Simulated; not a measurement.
# How the conductance of Ir/LiH/Pd changes with thickness, part 2 of 6

Wanted: T(E), the conductance and its decay constant for Ir/LiH/Pd. The lower electrode is Ir fcc(111), the upper one Pd fcc(111); the barrier is LiH rock salt(111) (H and H faces). In the first transport cell, after relaxation, the nearest pair of electrode and barrier is Ir–H at 1.88 Å, at a slant, at the lower face and Pd–H at 1.81 Å, at a slant, at the upper one. All share a net of side 2.737 Å, which strains the lower electrode by +0.0 %, the upper one by -1.8 % and the barrier by -3.5 %, against typed lattice constants near PBE's. The first steps treat the bulk electrodes alone.

PBE DFT, plane waves, PAW files (the session's first sound run).

So far. Step 2 (Layer spacing of the electrode, electrode Ir fcc(111)): Little changed from the start: no atom moved by 0.005 Å and no cell edge by 0.1 %.

### 4. Relaxation

System of this step: Ir/LiH/Pd. The cell holds 17 atoms: 4 Ir, 5 H, 4 Li and 4 Pd. Its edges and angles: a = 2.737 Å, b = 2.737 Å, c = 41.296 Å, α = 90.0°, β = 90.0°, γ = 120.0°. Vacuum lies along c.

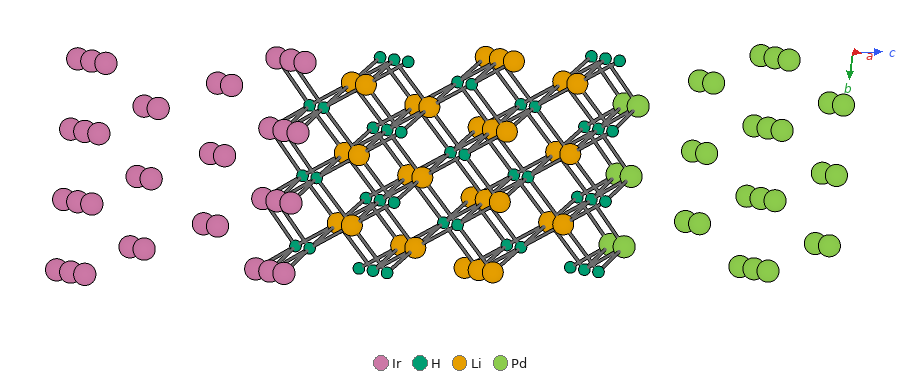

The cell of this step (iridium pink, hydrogen teal, lithium orange, palladium green). Bonds to atoms that aren't drawn are left out. 2×3×1 cells are drawn. Some periodic images of atoms are drawn too.

Tunnelling depends exponentially on distance, so the interfaces are relaxed first. A short slab in vacuum serves: only the barrier and the layers next to it are taken over, and later cells can add or drop layers in the barrier's middle. The dipole correction removes the field that unlike faces would set up across the vacuum.

Contents of input.yaml:

```yaml
crystal:
  lattice:
    - [2.737, 0.0, 0.0]
    - [-1.3685, 2.3703115302, 0.0]
    - [0.0, 0.0, 41.2963677184]
  atoms:
    - { symbol: Ir, position: [0.0, 0.0, 0.1937216381] }
    - { symbol: Ir, position: [0.33333333, 0.66666667, 0.2478198977] }
    - { symbol: Ir, position: [0.66666667, 0.33333333, 0.3019181573] }
    - { symbol: Ir, position: [0.0, 0.0, 0.3560164169] }
    - { symbol: H, position: [0.33333333, 0.66666667, 0.3826531421] }
    - { symbol: Li, position: [0.66666667, 0.33333333, 0.4113659698] }
    - { symbol: H, position: [0.0, 0.0, 0.4400787976] }
    - { symbol: Li, position: [0.33333333, 0.66666667, 0.4687916253] }
    - { symbol: H, position: [0.66666667, 0.33333333, 0.4975044531] }
    - { symbol: Li, position: [0.0, 0.0, 0.5262172808] }
    - { symbol: H, position: [0.33333333, 0.66666667, 0.5549301086] }
    - { symbol: Li, position: [0.66666667, 0.33333333, 0.5836429363] }
    - { symbol: H, position: [0.0, 0.0, 0.6123557641] }
    - { symbol: Pd, position: [0.33333333, 0.66666667, 0.6389924893] }
    - { symbol: Pd, position: [0.66666667, 0.33333333, 0.6947544469] }
    - { symbol: Pd, position: [0.0, 0.0, 0.7505164044] }
    - { symbol: Pd, position: [0.33333333, 0.66666667, 0.8062783619] }
kpoints:
  mp_grid: { grid: [12, 12, 1] }
scf:
  occupations: { method: fermi_dirac, width: 0.1 }
  max_iter: 150
hamiltonian:
  xc: pbe
efield:
  axis: 3
  dipole_correction: true
relax:
  f_tol: 0.04
  max_steps: 60
output:
  forces: true
```

Run with:

```sh
> dft run input.yaml --threads 4 --pin off --max-ram 10240MiB --backend cpu --events-out ev --progress --plain --runs-dir out
```

Numbers of over 12 decimals in the logs are rounded to 6 here.

Output:

```text
[...]
Crystal: 17 atoms, lattice volume = 267.912 Å³
Basis set: ecut = 420 eV, 5269 PW (Γ), exchange–correlation on 40×40×576 points (8 copies of the dense FFT grid, shifted against one another)
Bands: 96, of which v1, the nominal top of the filled ones, is band 79 counted from 1 (78 counted from 0)
Symmetry: 6 space group operations
[...]
k-points: 19 of 144 (time reversal used)
[...]
SCF iter   1: F=—  HF=-76532.760880 eV  |F-HF|=—  |Δ(HF+E_count)|=         —  Δρ=2.87e-2  dr2=1.63e2  ethr=1.77e-3  p=0.033 e·Å  D=2.26e-2 V/Å  ΔV_dip=-0.93 eV  dr2_dipole=2.06e2  V_vac-E_F(+/−)=4.56/5.49 eV  ⟨swp⟩=7.8  Hψ=7795  notcnv=0  defer=34
efield: sawtooth ramp at fractional position 0.9500 (placed from the atoms, in the widest stretch of the axis that holds none; the zero of the levels goes with the place), width 0.1000; the density the first Hamiltonian is built on has a dipole p = 0.033 e·Å; the dipole correction subtracts the counter field D = 2.26e-2 V/Å, which shifts the + side's vacuum level by -0.93 eV against the − side's; the planar-averaged density in the ramp window peaks in size at 1.3e-4 e/Å³
[...]
SCF iter   2: F=—  HF=-76532.591813 eV  |F-HF|=—  |Δ(HF+E_count)|=   1.69e-1  Δρ=3.74e-2  dr2=1.57e2  ethr=1.77e-3  p=0.003 e·Å  D=2.08e-3 V/Å  ΔV_dip=-0.09 eV  dr2_dipole=2.08e2  V_vac-E_F(+/−)=5.18/5.27 eV  ⟨swp⟩=2.3  Hψ=2304  notcnv=0  defer=72
[...]
SCF iter  10: F=-76532.268767 eV  HF=-76532.268802 eV  |F-HF|=3.57e-5  |Δ(HF+E_count)|=   2.68e-6  Δρ=3.02e-5  dr2=1.86e-5  ethr=2.55e-8  p=0.009 e·Å  D=6.05e-3 V/Å  ΔV_dip=-0.25 eV  dr2_dipole=1.81e-5  V_vac-E_F(+/−)=5.24/5.49 eV  ⟨swp⟩=4.0  Hψ=5561  notcnv=0
SCF 1 converged in 10 iterations: F = -76532.268767 eV  dr2 = 1.86e-5
[...]
relax step   1: F+E_penalty+E_count = -76532.26876661 eV  Δ(F+E_penalty+E_count) = +0.000e0 eV  max|allowed force component| = 9.728e-1 eV/Å  Δτ_max = 0.0000 Å  (10 SCF iters, dr2 threshold 4.00e-5 eV, accepted)
[...]
SCF iter   1: F=—  HF=-76532.434461 eV  |F-HF|=—  |Δ(HF+E_count)|=         —  Δρ=1.07e-2  dr2=3.22e0  ethr=2.12e-3  p=0.009 e·Å  D=6.05e-3 V/Å  ΔV_dip=-0.25 eV  dr2_dipole=4.10e0  V_vac-E_F(+/−)=5.22/5.47 eV  ⟨swp⟩=1.0  Hψ=6510  notcnv=0  defer=62
efield: sawtooth ramp at fractional position 0.9500 (handed on by an earlier solve), width 0.1000; the density the first Hamiltonian is built on has a dipole p = 0.009 e·Å; the dipole correction subtracts the counter field D = 6.05e-3 V/Å, which shifts the + side's vacuum level by -0.25 eV against the − side's; the planar-averaged density in the ramp window peaks in size at 1.1e-5 e/Å³
[...]
SCF iter   2: F=—  HF=-76532.418556 eV  |F-HF|=—  |Δ(HF+E_count)|=   1.59e-2  Δρ=5.52e-3  dr2=2.83e-1  ethr=2.05e-3  p=0.005 e·Å  D=3.57e-3 V/Å  ΔV_dip=-0.15 eV  dr2_dipole=2.97e-2  V_vac-E_F(+/−)=5.18/5.33 eV  ⟨swp⟩=2.1  Hψ=2514  notcnv=0  defer=63
[...]
SCF iter   6: F=-76532.367341 eV  HF=-76532.367353 eV  |F-HF|=1.14e-5  |Δ(HF+E_count)|=   1.80e-5  Δρ=5.79e-5  dr2=2.28e-5  ethr=3.77e-8  p=0.005 e·Å  D=3.42e-3 V/Å  ΔV_dip=-0.14 eV  dr2_dipole=5.42e-7  V_vac-E_F(+/−)=5.25/5.39 eV  ⟨swp⟩=3.1  Hψ=7121  notcnv=0
SCF 2 converged in 6 iterations: F = -76532.367341 eV  dr2 = 2.28e-5
[...]
relax step   2: F+E_penalty+E_count = -76532.36734116 eV  Δ(F+E_penalty+E_count) = -9.857e-2 eV  max|allowed force component| = 1.038e0 eV/Å  Δτ_max = 0.1163 Å  (6 SCF iters, dr2 threshold 5.91e-5 eV, accepted)
[...]
SCF iter   5: F=-76532.425484 eV  HF=-76532.425512 eV  |F-HF|=2.76e-5  |Δ(HF+E_count)|=   6.61e-5  Δρ=5.42e-5  dr2=2.54e-5  ethr=4.29e-8  p=0.007 e·Å  D=4.70e-3 V/Å  ΔV_dip=-0.19 eV  dr2_dipole=1.31e-5  V_vac-E_F(+/−)=5.25/5.45 eV  ⟨swp⟩=3.1  Hψ=7759  notcnv=0
SCF 3 converged in 5 iterations: F = -76532.425484 eV  dr2 = 2.54e-5
relax step   3: F+E_penalty+E_count = -76532.42548408 eV  Δ(F+E_penalty+E_count) = -5.814e-2 eV  max|allowed force component| = 1.378e-1 eV/Å  Δτ_max = 0.0542 Å  (5 SCF iters, dr2 threshold 6.74e-5 eV, accepted)
SCF iter   1: F=—  HF=-76532.429469 eV  |F-HF|=—  |Δ(HF+E_count)|=         —  Δρ=2.42e-3  dr2=1.02e-1  ethr=1.04e-3  p=0.007 e·Å  D=4.70e-3 V/Å  ΔV_dip=-0.19 eV  dr2_dipole=8.61e-2  V_vac-E_F(+/−)=5.25/5.45 eV  ⟨swp⟩=3.4  Hψ=3268  notcnv=0  defer=84
[...]
SCF iter   8: F=-76532.427815 eV  HF=-76532.427815 eV  |F-HF|=3.84e-8  |Δ(HF+E_count)|=   5.79e-8  Δρ=2.75e-6  dr2=7.33e-8  ethr=6.37e-11  p=0.007 e·Å  D=4.80e-3 V/Å  ΔV_dip=-0.20 eV  dr2_dipole=1.53e-8  V_vac-E_F(+/−)=5.25/5.45 eV  ⟨swp⟩=4.3  Hψ=5752  notcnv=0
SCF 4 converged in 8 iterations: F = -76532.427815 eV  dr2 = 7.33e-8
relax step   4: F+E_penalty+E_count = -76532.42781540 eV  Δ(F+E_penalty+E_count) = -2.331e-3 eV  max|allowed force component| = 1.989e-2 eV/Å  Δτ_max = 0.0306 Å  (8 SCF iters, accepted)
SCF converged after 8 iterations
Free energy (F): -76532.427815 eV
[...]
Internal energy: -76532.087068 eV  (E = F + TS)
E sigma→0 (E₀):  -76532.257442 eV
Entropy (-TS):   -0.340747 eV (-20.044 meV/atom)
Fermi energy:    8.845728 eV
Dipole field:    D = 0.004656 V/Å  (p = 0.006893 e·Å, saw-weighted, corrected)
Work function:   Φ+ = 5.2551 eV   Φ− = 5.4474 eV
Levels:          The Fermi level and band energies are counted from a zero that moves with the ramp; work functions are not
[...]
--- Forces (eV/Å), atoms counted from 1 ---
  atom   1  Ir     0.00000000    -0.00000000    -0.00011046
  atom   2  Ir     0.00000000     0.00000000     0.01988452
  atom   3  Ir     0.00000000    -0.00000000    -0.00844381
  atom   4  Ir    -0.00000000     0.00000000    -0.01445498
  atom   5  H     -0.00000000     0.00000000     0.00746418
  atom   6  Li     0.00000000    -0.00000000    -0.01281474
  atom   7  H     -0.00000000    -0.00000000     0.00618376
  atom   8  Li    -0.00000000     0.00000000    -0.00895566
  atom   9  H      0.00000000    -0.00000000     0.00920834
  atom  10  Li    -0.00000000     0.00000000    -0.01032242
  atom  11  H      0.00000000    -0.00000000     0.01028984
  atom  12  Li    -0.00000000     0.00000000    -0.00705852
  atom  13  H      0.00000000    -0.00000000     0.01438475
  atom  14  Pd    -0.00000000     0.00000000    -0.00958768
  atom  15  Pd    -0.00000000     0.00000000     0.00125988
  atom  16  Pd    -0.00000000     0.00000000    -0.00064763
  atom  17  Pd    -0.00000000     0.00000000     0.00366254
  max |Σ_I F_I| component: 5.81e-5 eV/Å
--- Relaxed structure (4 steps of the walk, 4 accepted, 0 SCFs on fresh bases) ---
  F+E_penalty+E_count = -76532.42781540 eV   max|allowed force component| = 1.989e-2 eV/Å
  atoms:
    - { symbol: Ir, position: [3.047671049865974e-17, 2.682718808511213e-17, 0.194042] }
    - { symbol: Ir, position: [0.333333, 0.666667, 0.246929] }
    - { symbol: Ir, position: [0.666667, 0.333333, 0.300420] }
    - { symbol: Ir, position: [3.0476710498659746e-17, 2.6827188085112136e-17, 0.355810] }
    - { symbol: H, position: [0.333333, 0.666667, 0.380624] }
    - { symbol: Li, position: [0.666667, 0.333333, 0.412745] }
    - { symbol: H, position: [3.0476710498659746e-17, 2.6827188085112136e-17, 0.441737] }
    - { symbol: Li, position: [0.333333, 0.666667, 0.469647] }
    - { symbol: H, position: [0.666667, 0.333333, 0.497970] }
    - { symbol: Li, position: [3.0476710498659746e-17, 2.682718808511212e-17, 0.525608] }
    - { symbol: H, position: [0.333333, 0.666667, 0.554264] }
    - { symbol: Li, position: [0.666667, 0.333333, 0.582347] }
    - { symbol: H, position: [3.0476710498659746e-17, 2.6827188085112136e-17, 0.615557] }
    - { symbol: Pd, position: [0.333333, 0.666667, 0.637001] }
    - { symbol: Pd, position: [0.666667, 0.333333, 0.694823] }
    - { symbol: Pd, position: [3.047671049865974e-17, 2.682718808511213e-17, 0.750973] }
    - { symbol: Pd, position: [0.333333, 0.666667, 0.807061] }
```

Elapsed: 41 s, on 4 threads of Arm Neoverse V1, shared host; peak memory 1 GiB.

Step by step:

```
step  energy less that of the first step (eV)  largest force component (eV/Å)
   1                                   0.0000                          0.9728
   2                                  -0.0986                          1.0383
   3                                  -0.1567                          0.1378
   4                                  -0.1590                          0.0199
```

The run keeps the 6 symmetry operations that it works with, so distortions that break them were not tested.

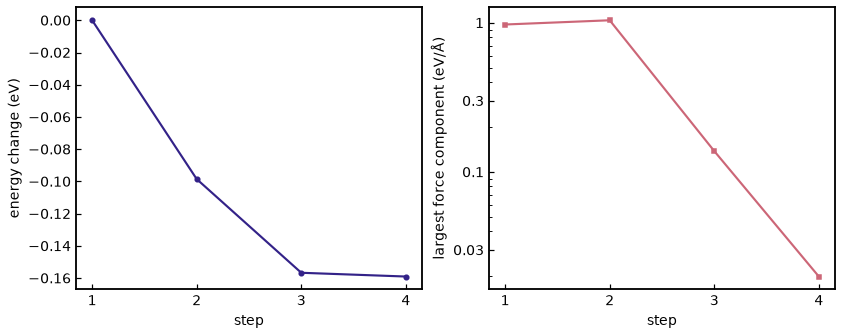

Energy and largest force along the relaxation.

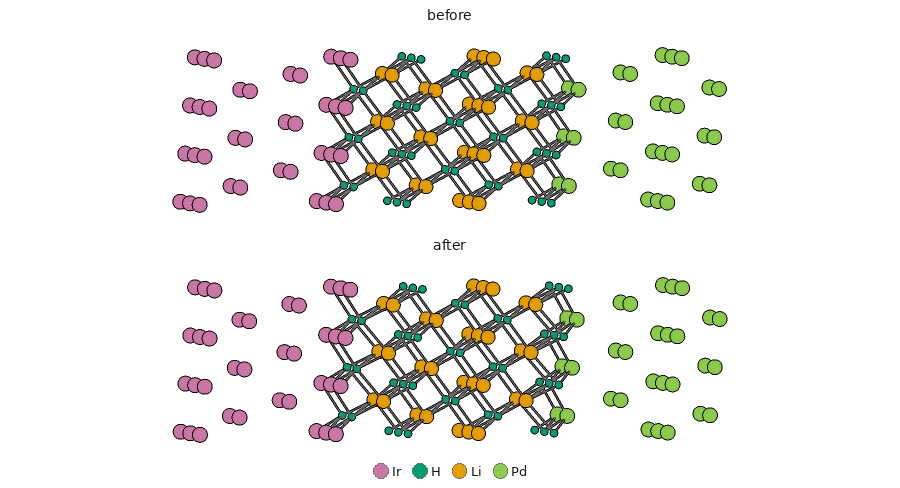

The structure before and after the relaxation, drawn at the same scale. Bonds to atoms that aren't drawn are left out.

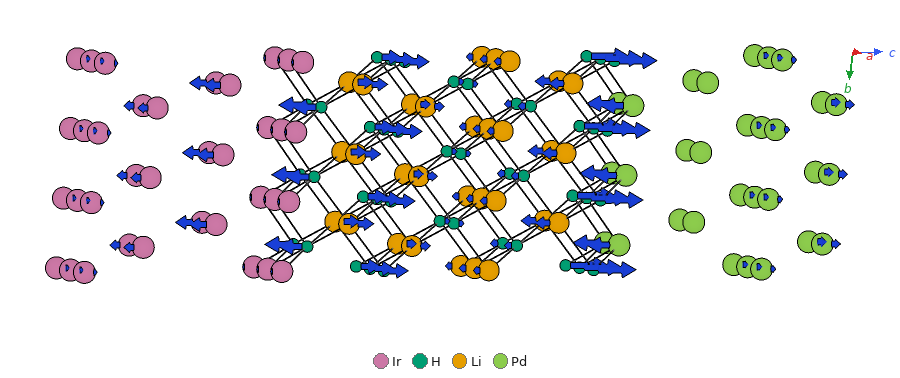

Displacements in the relaxation, exaggerated; the longest in the cell stands for 0.13 Å. Bonds to atoms that aren't drawn are left out. 2×3×1 cells are drawn. Some periodic images of atoms are drawn too.

The atoms that moved most (Å):

| atom | dx | dy | dz | length |
| --- | --- | --- | --- | --- |
| H13 | 0.000 | 0.000 | 0.132 | 0.132 |
| H5 | 0.000 | 0.000 | -0.084 | 0.084 |
| Pd14 | 0.000 | 0.000 | -0.082 | 0.082 |
| H7 | 0.000 | 0.000 | 0.068 | 0.068 |
| Ir3 | 0.000 | 0.000 | -0.062 | 0.062 |
| Li6 | 0.000 | 0.000 | 0.057 | 0.057 |
| Li12 | 0.000 | 0.000 | -0.054 | 0.054 |
| Ir2 | 0.000 | 0.000 | -0.037 | 0.037 |

Final coordinates:

```cif
data_structure
_symmetry_space_group_name_H-M 'P 1'
_symmetry_Int_Tables_number 1
_cell_length_a 2.7370
_cell_length_b 2.7370
_cell_length_c 41.2964
_cell_angle_alpha 90.000
_cell_angle_beta 90.000
_cell_angle_gamma 120.000
_cell_volume 267.91
loop_
_atom_site_label
_atom_site_type_symbol
_atom_site_fract_x
_atom_site_fract_y
_atom_site_fract_z
_atom_site_occupancy
Ir1 Ir 0.00000 0.00000 0.19404 1
Ir2 Ir 0.33333 0.66667 0.24693 1
Ir3 Ir 0.66667 0.33333 0.30042 1
Ir4 Ir 0.00000 0.00000 0.35581 1
H5 H 0.33333 0.66667 0.38062 1
Li6 Li 0.66667 0.33333 0.41274 1
H7 H 0.00000 0.00000 0.44174 1
Li8 Li 0.33333 0.66667 0.46965 1
H9 H 0.66667 0.33333 0.49797 1
Li10 Li 0.00000 0.00000 0.52561 1
H11 H 0.33333 0.66667 0.55426 1
Li12 Li 0.66667 0.33333 0.58235 1
H13 H 0.00000 0.00000 0.61556 1
Pd14 Pd 0.33333 0.66667 0.63700 1
Pd15 Pd 0.66667 0.33333 0.69482 1
Pd16 Pd 0.00000 0.00000 0.75097 1
Pd17 Pd 0.33333 0.66667 0.80706 1
```

This step gave:

```
free energy               : -76532.4278 eV
Fermi energy              : 8.846 eV
work function, upper face : 5.255 eV
work function, lower face : 5.447 eV
dipole moment             : 0.006893 e·Å
dipole field              : 0.004656 V/Å
```

The largest force component on a free atom ends at 0.020 eV/Å. The work functions of the outer faces are 5.45 and 5.26 eV.

(Part 2 of 6 ends here.)

[Logs are printed without paths, hosts, clocks, repeated set-up lines and the standing remarks that a program may print on its own settings, such as how far it seeks lower states.]

[Hosts, paths, dates, database ids (printed as entryN), source tags and the programs' standing remarks are cut or masked in the printed files.]
